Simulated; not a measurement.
**linear Au chain: how converged is the conductance?**

Wanted: the settings that a converged conductance needs.

Method: DFT PBE, plane waves, PAW; relaxation of a chain's period, in the first sound run; inputs show where later runs differ.

**1. The structure**

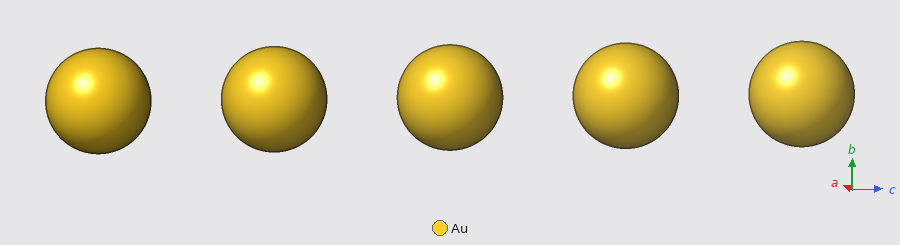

The starting structure, seen from the side, with the c axis across the page (gold yellow). 1×1×4 cells are drawn. Some periodic images of atoms are drawn too.

The cell holds 1 atom: 1 Au. Cell: a = 7.500 Å, b = 7.500 Å, c = 2.530 Å, α = 90.0°, β = 90.0°, γ = 90.0°. Vacuum lies along a and b. The structure's axis is c.

**2. Relaxing the period**

Band widths follow the bond lengths, so the chain is relaxed first. The atoms and the third cell vector are free; the box across stays fixed as vacuum. Moments are seeded so that a magnetic state can form if it lies lower. A Fermi-Dirac smearing is set since the result may be a metal. The pressure printed is a third of the stress's trace over the whole box, vacuum included; only the stress along the axis is relaxed.

The input, input.yaml:

```yaml
crystal:
  lattice:
    - [7.5, 0.0, 0.0]
    - [0.0, 7.5, 0.0]
    - [0.0, 0.0, 2.5296]
  atoms:
    - { symbol: Au, position: [0.5, 0.5, 0.0], spin: 0.5 }
magnetization:
  spin_polarized: true
kpoints:
  mp_grid: { grid: [1, 1, 32] }
scf:
  occupations: { method: fermi_dirac, width: 0.05 }
hamiltonian:
  xc: pbe
relax:
  cell: { fix: [a, b, alpha, beta, gamma] }
  max_steps: 60
```

Launch:

```sh
$ dft run input.yaml --threads 4 --pin off --max-ram 8192MiB --backend cpu --events-out ev --progress --plain --runs-dir out
```

Numbers of over 12 decimals in the logs are rounded to 6 here.

Output:

```text
Engine: dft, aarch64-unknown-linux-gnu
Pseudopotentials: kind: paw
Pseudopotential: Au, paw, valence charge 19, recommended cutoff 420 eV (normal), Au.paw
Functional definition: PBE
  parameter kappa = 0.804
  parameter beta = 0.066725
  exchange = pbe_x(kappa = kappa, mu = beta*pi^2/3)
  correlation = pbe_c(beta = beta)
Crystal: 1 atoms, lattice volume = 142.290 Å³
Basis set: ecut = 420 eV, 2777 PW (Γ), exchange–correlation on 108×108×36 points (8 copies of the dense FFT grid, shifted against one another)
Bands: 14, of which v1, the nominal top of the filled ones, is band 10 counted from 1 (9 counted from 0)
Symmetry: 16 space group operations
Space group: P4/mmm (ITA 123), of the structure as read, at distance tolerance 5.2e-5 Å
Magnetic group: BNS 123.339 (UNI 999), of the structure as read, at distance tolerance 5.2e-5 Å
k-points: 17 of 32
Non-local potential: Au, projectors of the file, l = 0: 3, l = 1: 2, l = 2: 2, l = 3: 1
PAW form: soft (Blöchl's): semilocal exchange-correlation on the pseudo side does not see the compensation charge
PAW one-centre angular grid: Au, 590 points (default); XC on 64 Gauss nodes
Initial density: superposition of atomic densities (neutral atoms: chi_scale 0, normalization atom)
Starting moments: Σ|m| = 0.5 μB on 1 of 1 site
Initial wavefunctions: pseudopotential atomic-orbital guess
Functional: x = pbe(κ = 0.804, μ = 0.219515), c = pbe(β = 0.066725)
SCF iter   1: F=—  HF=-13147.974112 eV  |F-HF|=—  |Δ(HF+E_count)|=         —  Δρ=1.48e-2 (↑1.48e-2 ↓8.92e-3)  dr2=6.57e-1  dr2_m=5.57e-2  M=0.253 μB ∫|m|=0.256 μB  β_m=0.30  ethr=3.10e-3  ⟨swp⟩=5.5  Hψ=2482  notcnv=0
preconditioner: auto → LDOS  [metal: Δε(μ)=0.095 eV  Ē_g=7.935 eV  σ=0.050 eV  W_gap=0.42  n_scr=20 (ndim 8)  ℏωp=10.3 eV  f_vac=0.721  D(μ)=1.52/eV (n_scr^D=8)]
spin=Collinear: LDOS preconditioning applied to the charge; magnetization (m = ρ↑ − ρ↓) channel mixes plain (no charge-response kernel on spin).
SCF iter   2: F=—  HF=-13147.871951 eV  |F-HF|=—  |Δ(HF+E_count)|=   1.02e-1  Δρ=9.29e-3 (↑9.29e-3 ↓5.54e-3)  dr2=1.89e-1  dr2_m=3.66e-2  M=0.183 μB ∫|m|=0.198 μB  β_m=0.30  ethr=3.10e-3  ⟨swp⟩=2.0  Hψ=862  notcnv=0  defer=10
preconditioner: auto → Resta (q_TF=auto, 1.951 Å⁻¹)  ε∞=2.6  [insulator: Δε(μ)=0.150 eV  Ē_g=8.141 eV  σ=0.050 eV  W_gap=0.63  n_scr=20 (ndim 8)  ℏωp=10.3 eV  f_vac=0.725  D(μ)=1.09/eV (n_scr^D=4)  ε∞_Penn≈2.6  vacuum switching on, ρ_ref=4.8e-3 e/Å³]
spin=Collinear: Resta preconditioning applied to the charge; magnetization (m = ρ↑ − ρ↓) channel mixes plain (no charge-response kernel on spin).
SCF iter   3: F=—  HF=-13147.831821 eV  |F-HF|=—  |Δ(HF+E_count)|=   4.01e-2  Δρ=5.22e-3 (↑4.21e-3 ↓5.22e-3)  dr2=7.69e-3  dr2_m=2.58e-2  M=0.155 μB ∫|m|=0.157 μB  β_m=0.30  ethr=9.96e-4  ⟨swp⟩=2.1  Hψ=800  notcnv=0  defer=10
SCF iter   4: F=—  HF=-13147.842775 eV  |F-HF|=—  |Δ(HF+E_count)|=   1.10e-2  Δρ=3.61e-3 (↑3.61e-3 ↓3.07e-3)  dr2=6.53e-4  dr2_m=1.44e-2  M=0.144 μB ∫|m|=0.145 μB  β_m=0.30  ethr=4.05e-5  ⟨swp⟩=2.0  Hψ=1083  notcnv=0  defer=10
SCF iter   5: F=—  HF=-13147.844263 eV  |F-HF|=—  |Δ(HF+E_count)|=   1.49e-3  Δρ=2.66e-3 (↑2.55e-3 ↓2.66e-3)  dr2=2.42e-4  dr2_m=8.73e-3  M=0.131 μB ∫|m|=0.132 μB  β_m=0.30  ethr=3.44e-6  ⟨swp⟩=2.6  Hψ=842  notcnv=0  defer=10
SCF iter   6: F=—  HF=-13147.845449 eV  |F-HF|=—  |Δ(HF+E_count)|=   1.19e-3  Δρ=2.04e-3 (↑2.04e-3 ↓1.79e-3)  dr2=1.77e-4  dr2_m=4.78e-3  M=0.126 μB ∫|m|=0.126 μB  β_m=0.30  ethr=1.27e-6  ⟨swp⟩=2.1  Hψ=797  notcnv=0  defer=10
SCF iter   7: F=—  HF=-13147.846045 eV  |F-HF|=—  |Δ(HF+E_count)|=   5.96e-4  Δρ=1.64e-3 (↑1.48e-3 ↓1.64e-3)  dr2=7.27e-5  dr2_m=3.16e-3  M=0.114 μB ∫|m|=0.115 μB  β_m=0.30  ethr=9.31e-7  ⟨swp⟩=2.0  Hψ=657  notcnv=0  defer=10
Mixer restart at iter 7: flushing history
spin-set hold released at iteration 7 (site moments contracting): the magnetisation degrees of freedom join the quasi-Newton model from the next iteration; the mixer history was flushed
SCF iter   8: F=—  HF=-13147.846448 eV  |F-HF|=—  |Δ(HF+E_count)|=   4.03e-4  Δρ=1.26e-3 (↑1.19e-3 ↓1.26e-3)  dr2=1.75e-5  dr2_m=1.94e-3  M=0.108 μB ∫|m|=0.108 μB  β_m=0.63  ethr=3.82e-7  ⟨swp⟩=1.5  Hψ=560  notcnv=0  defer=10
SCF iter   9: F=—  HF=-13147.847312 eV  |F-HF|=—  |Δ(HF+E_count)|=   8.64e-4  Δρ=5.13e-4 (↑2.62e-4 ↓5.13e-4)  dr2=1.32e-4  dr2_m=1.88e-4  M=0.074 μB ∫|m|=0.074 μB  β_m=0.64  ethr=9.23e-8  ⟨swp⟩=2.6  Hψ=965  notcnv=0  defer=10
SCF iter  10: F=—  HF=-13147.847392 eV  |F-HF|=—  |Δ(HF+E_count)|=   8.02e-5  Δρ=2.74e-4 (↑2.74e-4 ↓2.35e-4)  dr2=6.50e-6  dr2_m=8.36e-5  M=0.064 μB ∫|m|=0.065 μB  β_m=0.82  ethr=9.23e-8  ⟨swp⟩=2.1  Hψ=801  notcnv=0  defer=10
SCF iter  11: F=—  HF=-13147.847484 eV  |F-HF|=—  |Δ(HF+E_count)|=   9.23e-5  Δρ=1.93e-4 (↑1.13e-4 ↓1.93e-4)  dr2=1.59e-5  dr2_m=2.93e-5  M=0.044 μB ∫|m|=0.044 μB  β_m=0.91  ethr=3.42e-8  ⟨swp⟩=2.5  Hψ=835  notcnv=0  defer=10
SCF iter  12: F=—  HF=-13147.847556 eV  |F-HF|=—  |Δ(HF+E_count)|=   7.18e-5  Δρ=7.52e-5 (↑7.52e-5 ↓3.74e-5)  dr2=2.08e-6  dr2_m=4.04e-6  M=0.018 μB ∫|m|=0.018 μB  β_m=0.95  ethr=3.42e-8  ⟨swp⟩=2.6  Hψ=874  notcnv=0  defer=10
SCF iter  13: F=—  HF=-13147.847568 eV  |F-HF|=—  |Δ(HF+E_count)|=   1.14e-5  Δρ=3.20e-5 (↑3.20e-5 ↓1.02e-5)  dr2=7.54e-7  dr2_m=5.54e-7  M=0.007 μB ∫|m|=0.007 μB  β_m=0.98  ethr=1.10e-8  ⟨swp⟩=2.1  Hψ=806  notcnv=0  defer=10
SCF iter  14: F=—  HF=-13147.847569 eV  |F-HF|=—  |Δ(HF+E_count)|=   1.67e-6  Δρ=1.78e-6 (↑1.78e-6 ↓1.63e-6)  dr2=1.40e-8  dr2_m=1.68e-10  M=-0.000 μB ∫|m|=0.000 μB  β_m=0.99  ethr=5.26e-10  ⟨swp⟩=3.0  Hψ=1910  notcnv=0
SCF iter  15: F=—  HF=-13147.847569 eV  |F-HF|=—  |Δ(HF+E_count)|=   1.12e-8  Δρ=2.06e-6 (↑2.06e-6 ↓9.02e-7)  dr2=2.19e-9  dr2_m=2.68e-9  M=-0.000 μB ∫|m|=0.000 μB  β_m=0.93  ethr=7.35e-11  ⟨swp⟩=3.8  Hψ=1336  notcnv=0
SCF iter  16: F=—  HF=-13147.847569 eV  |F-HF|=—  |Δ(HF+E_count)|=   7.72e-9  Δρ=7.90e-7 (↑7.90e-7 ↓2.76e-7)  dr2=4.71e-10  dr2_m=3.34e-10  M=-0.000 μB ∫|m|=0.000 μB  β_m=0.97  ethr=1.15e-11  ⟨swp⟩=3.2  Hψ=1263  notcnv=0
SCF iter  17: F=-13147.847569 eV  HF=-13147.847569 eV  |F-HF|=1.82e-12  |Δ(HF+E_count)|=   1.06e-9  Δρ=1.07e-7 (↑1.07e-7 ↓4.08e-8)  dr2=9.50e-12  dr2_m=6.17e-12  M=-0.000 μB ∫|m|=0.000 μB  ethr=2.48e-12  ⟨swp⟩=3.0  Hψ=1138  notcnv=0
[...]
iter 6 did not close the SCF: its close was put off for a magnetic moment that had not settled (scf_convergence_deferred on its scf_iter line)
SCF iter   6: F=-13147.858037 eV  HF=-13147.858037 eV  |F-HF|=1.00e-9  |Δ(HF+E_count)|=   1.19e-8  Δρ=1.32e-6 (↑1.32e-6 ↓1.18e-6)  dr2=1.66e-10  dr2_m=1.98e-9  M=-0.000 μB ∫|m|=0.000 μB  β_m=0.92  ethr=9.80e-12  ⟨swp⟩=1.3  Hψ=1395  notcnv=0
SCF iter   7: F=-13147.858037 eV  HF=-13147.858037 eV  |F-HF|=1.04e-9  |Δ(HF+E_count)|=   3.73e-9  Δρ=3.90e-7 (↑3.83e-7 ↓3.90e-7)  dr2=9.17e-10  dr2_m=2.26e-12  M=-0.000 μB ∫|m|=0.000 μB  ethr=1.00e-12  ⟨swp⟩=1.0  Hψ=1565  notcnv=0
the starting moments were not kept: the SCF closed with an absolute magnetisation of 1.7e-6 μB, where they sum to 0.5 μB in size (1 site). That is at most 0.1 of that sum. Measured as dr2_m measures the in/out step, that magnetisation stands 1.9e-12 eV from none, at or under the dr2_threshold of 6.5e-8 eV: it is no larger than a step whose dr2_m would equal this threshold.
SCF 3 converged in 7 iterations: F = -13147.858037 eV  dr2 = 9.17e-10
relax step   3: F+E_penalty+E_count = -13147.85803720 eV  Δ(F+E_penalty+E_count) = -1.914e-4 eV  max|allowed force component| = 0.000e0 eV/Å  Δτ_max = 0.0000 Å  P = -0.053 GPa  Ω = 145.202 Å³  energy of the carried Pulay correction = -1.896e-4 eV  fix = [a, b, alpha, beta, gamma]  reactions: a -0.088, b -0.088 GPa  (7 SCF iters, dr2 threshold 6.49e-8 eV, accepted)
Initial wavefunctions: pseudopotential atomic-orbital guess (no wavefunctions were taken with the density)
iter 1 solved again at ethr=4.31e-7 eV; its pass at ethr=3.10e-3 eV (dr2=8.19e-5 eV) is discarded
SCF iter   1: F=—  HF=-13147.857285 eV  |F-HF|=—  |Δ(HF+E_count)|=         —  Δρ=4.42e-5 (↑4.42e-5 ↓4.41e-5)  dr2=6.79e-7  dr2_m=2.14e-12  M=-0.000 μB ∫|m|=0.000 μB  β_m=0.30  ethr=4.31e-7  ⟨swp⟩=3.0  Hψ=3906  notcnv=0
preconditioner: auto → LDOS  [metal: Δε(μ)=0.105 eV  Ē_g=8.262 eV  σ=0.050 eV  W_gap=0.48  n_scr=20 (ndim 8)  ℏωp=10.2 eV  f_vac=0.725  D(μ)=1.82/eV (n_scr^D=8)]
spin=Collinear: LDOS preconditioning applied to the charge; magnetization (m = ρ↑ − ρ↓) channel mixes plain (no charge-response kernel on spin).
SCF iter   2: F=—  HF=-13147.857679 eV  |F-HF|=—  |Δ(HF+E_count)|=   3.94e-4  Δρ=3.08e-5 (↑3.08e-5 ↓3.07e-5)  dr2=2.29e-7  dr2_m=1.29e-12  M=-0.000 μB ∫|m|=0.000 μB  β_m=0.52  ethr=3.58e-9  ⟨swp⟩=2.1  Hψ=662  notcnv=0
SCF iter   3: F=—  HF=-13147.858133 eV  |F-HF|=—  |Δ(HF+E_count)|=   4.54e-4  Δρ=7.44e-6 (↑7.44e-6 ↓7.43e-6)  dr2=6.57e-8  dr2_m=2.33e-13  M=-0.000 μB ∫|m|=0.000 μB  β_m=0.76  ethr=1.20e-9  ⟨swp⟩=3.1  Hψ=932  notcnv=0
SCF iter   4: F=—  HF=-13147.858183 eV  |F-HF|=—  |Δ(HF+E_count)|=   5.04e-5  Δρ=1.88e-6 (↑1.88e-6 ↓1.87e-6)  dr2=9.13e-9  dr2_m=9.18e-14  M=-0.000 μB ∫|m|=0.000 μB  β_m=0.79  ethr=3.46e-10  ⟨swp⟩=2.9  Hψ=904  notcnv=0
SCF iter   5: F=—  HF=-13147.858192 eV  |F-HF|=—  |Δ(HF+E_count)|=   9.24e-6  Δρ=3.62e-7 (↑3.54e-7 ↓3.62e-7)  dr2=1.30e-9  dr2_m=5.32e-14  M=-0.000 μB ∫|m|=0.000 μB  β_m=0.89  ethr=4.81e-11  ⟨swp⟩=2.6  Hψ=684  notcnv=0
SCF iter   6: F=—  HF=-13147.858192 eV  |F-HF|=—  |Δ(HF+E_count)|=   1.24e-7  Δρ=7.17e-8 (↑7.17e-8 ↓7.16e-8)  dr2=2.64e-11  dr2_m=2.76e-14  M=-0.000 μB ∫|m|=0.000 μB  β_m=0.89  ethr=6.82e-12  ⟨swp⟩=2.5  Hψ=654  notcnv=0
SCF iter   7: F=—  HF=-13147.858206 eV  |F-HF|=—  |Δ(HF+E_count)|=   1.36e-5  Δρ=3.11e-7 (↑3.06e-7 ↓3.11e-7)  dr2=1.95e-9  dr2_m=1.53e-14  M=-0.000 μB ∫|m|=0.000 μB  β_m=0.89  ethr=1.00e-12  ⟨swp⟩=8.5  Hψ=2294  notcnv=0
SCF iter   8: F=—  HF=-13147.858206 eV  |F-HF|=—  |Δ(HF+E_count)|=  2.36e-10  Δρ=3.15e-7 (↑3.10e-7 ↓3.15e-7)  dr2=2.01e-9  dr2_m=1.33e-14  M=-0.000 μB ∫|m|=0.000 μB  β_m=0.68  ethr=1.00e-12  ⟨swp⟩=1.3  Hψ=486  notcnv=0
SCF iter   9: F=—  HF=-13147.858206 eV  |F-HF|=—  |Δ(HF+E_count)|=   1.84e-9  Δρ=4.00e-7 (↑3.95e-7 ↓4.00e-7)  dr2=3.29e-9  dr2_m=9.87e-15  M=-0.000 μB ∫|m|=0.000 μB  β_m=0.47  ethr=1.00e-12  ⟨swp⟩=2.0  Hψ=584  notcnv=0
SCF iter  10: F=—  HF=-13147.858206 eV  |F-HF|=—  |Δ(HF+E_count)|=   3.75e-9  Δρ=1.72e-7 (↑1.65e-7 ↓1.72e-7)  dr2=5.90e-10  dr2_m=2.25e-14  M=-0.000 μB ∫|m|=0.000 μB  β_m=0.46  ethr=1.00e-12  ⟨swp⟩=2.1  Hψ=670  notcnv=0
SCF iter  11: F=-13147.858206 eV  HF=-13147.858206 eV  |F-HF|=9.09e-12  |Δ(HF+E_count)|=   1.27e-9  Δρ=1.51e-8 (↑1.51e-8 ↓1.09e-8)  dr2=7.90e-13  dr2_m=2.60e-14  M=-0.000 μB ∫|m|=0.000 μB  ethr=1.00e-12  ⟨swp⟩=4.2  Hψ=2098  notcnv=0
the starting moments were not kept: the SCF closed with an absolute magnetisation of 5.8e-7 μB, where they sum to 0.5 μB in size (1 site). That is at most 0.1 of that sum. Measured as dr2_m measures the in/out step, that magnetisation stands 2.2e-13 eV from none, at or under the dr2_threshold of 1.0e-11 eV: it is no larger than a step whose dr2_m would equal this threshold.
SCF 4 converged in 11 iterations: F = -13147.858206 eV  dr2 = 7.90e-13
relax step   4: F+E_penalty+E_count = -13147.85820603 eV  Δ(F+E_penalty+E_count) = -1.688e-4 eV  max|allowed force component| = 0.000e0 eV/Å  Δτ_max = 0.0000 Å  P = -0.054 GPa  Ω = 145.202 Å³  fix = [a, b, alpha, beta, gamma]  reactions: a -0.089, b -0.089 GPa  stress off target by 1.48e-2 GPa on what of the cell is left free  SCF on the basis re-selected at this cell (its energy is not comparable with the rows above)  (11 SCF iters)
basis re-selected at this cell: Δ(F+E_penalty+E_count) = -1.688e-4 eV, ΔP = -0.001 GPa vs the last step (what re-selecting the basis moved, of the pressure what is left beyond the Pulay correction that the steps carried, after the strain that the cell walked since its last selection, with what the two solves' SCF thresholds leave and, on support functions, any second-order correction that the steps lacked; it is no measure of the basis error at this ecutwfc). This SCF's stress stands 1.48e-2 GPa from its target on what of the cell is left free (relax.cell.stress_tol is 5.00e-2 GPa) and its largest allowed force component is 0.00e0 eV/Å (relax.f_tol is 1.00e-2 eV/Å): [rest of the remark cut]
SCF converged after 11 iterations
Magnetization: -0.0000 μB (9.5000 up, 9.5000 down)
Absolute magnetization: 0.0000 μB (∫|ρ↑−ρ↓|, with the PAW one-centre terms)
Spin contamination: 0.0000 ħ² per cell (⟨S²⟩ above its minimum at these occupations)
Per-site moments (μB) at R_I (Å): [(-5.342034957969225e-7, 1.064812)]
Free energy (F): -13147.858206 eV
Harris-Foulkes:  -13147.858206 eV  (|F-HF|=9.09e-12)
Internal energy: -13147.843030 eV  (E = F + TS)
E sigma→0 (E₀):  -13147.850618 eV
Entropy (-TS):   -0.015176 eV (-15.176 meV/atom)
Fermi energy:    -3.448506 eV
--- Per-component energies (eV) ---
  E_band       = -614.321973
  E_kinetic    = 605.894812
  E_local      = -5681.251274  (includes V_loc(G=0)·N_el)
  E_nonlocal   = 75.168273
  E_hartree    = 2511.116531
  E_xc         = -226.029105
  E_vxc        = -272.226662  (∫ρ·V_xc dr)
  E_paw        = -9708.031049  (= ΣΔE_a)
  E_vpaw       = -364.141559  (= ΣTr[D̂ρ^β])
  E_aug_tail   = 0.001445  (compensation charges beyond the density's cutoff)
  E_ewald      = -724.712662
  E_smearing   = -0.015176  (= −TS)
  E_closure    = 0.000000  (closes the sum)
  Σ components = -13147.858206   (vs F -13147.858206, Δ=0.00e0)
--- Forces (eV/Å), atoms counted from 1 ---
  atom   1  Au     0.00000000     0.00000000     0.00000000
  max |Σ_I F_I| component: 2.27e-28 eV/Å
--- Stress (GPa, compression-positive) ---
       -0.088906       0.000000       0.000000
        0.000000      -0.088906       0.000000
        0.000000       0.000000       0.014783
  P = ⅓ Tr σ = -0.0543 GPa (-0.543 kbar)
--- Relaxed structure (3 steps of the walk, 3 accepted, 1 SCFs on fresh bases) ---
  F+E_penalty+E_count = -13147.85820603 eV   max|allowed force component| = 0.000e0 eV/Å   (the final SCF, on the basis selected at the relaxed cell)
  cell:  # Å, volume = 145.2016 Å³
    - [7.5, 0.0, 0.0]
    - [0.0, 7.5, 0.0]
    - [0.0, 0.0, 2.581361]
  atoms:
    - { symbol: Au, position: [0.5, 0.5, 0.0] }
```

Run time: 5.2 s. Hardware: 4 threads of Arm Neoverse V2, shared host; peak memory 0.39 GiB; 19 s of CPU time.

Step by step:

```csv
step,energy less that of the first step (eV),largest force component (eV/Å),pressure (GPa),volume (Å³)
1,0.0000,0.0000,0.34,142.29
2,-0.0103,0.0000,-0.01,144.81
3,-0.0105,0.0000,-0.05,145.20
4*,-0.0106,0.0000,-0.05,145.20
```

Relaxation steps marked * repeat the geometry before them on a plane-wave basis chosen anew for their cell, so energy and pressure can jump there.

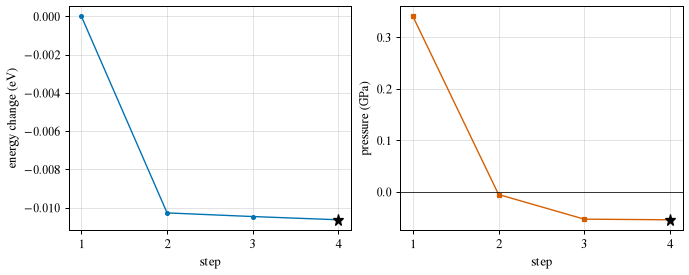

Energy and pressure along the relaxation. Stars mark steps on a basis chosen anew.

```csv
cell as run,before,after,change
c (Å),2.530,2.581,+2.0 %
```

The relaxed structure:

```xyz
1
Lattice="7.5000 0.0000 0.0000 0.0000 7.5000 0.0000 0.0000 0.0000 2.5814" Properties=species:S:1:pos:R:3
Au    3.7500    3.7500    0.0000
```

This step gave:

```yaml
energy_at_zero_smearing: -13147.8506 eV
cell_length_along_the_wire: 2.581 Å
```

The cell's length comes to 2.581 Å with no moment.

[end of part 1 of 4]

[Logs are printed without paths, hosts, clocks, repeated set-up lines and the standing remarks that a program may print on its own settings, such as how far it seeks lower states.]

[Hosts, paths, dates, database ids (printed as entryN), source tags and the programs' standing remarks are cut or masked in the printed files.]
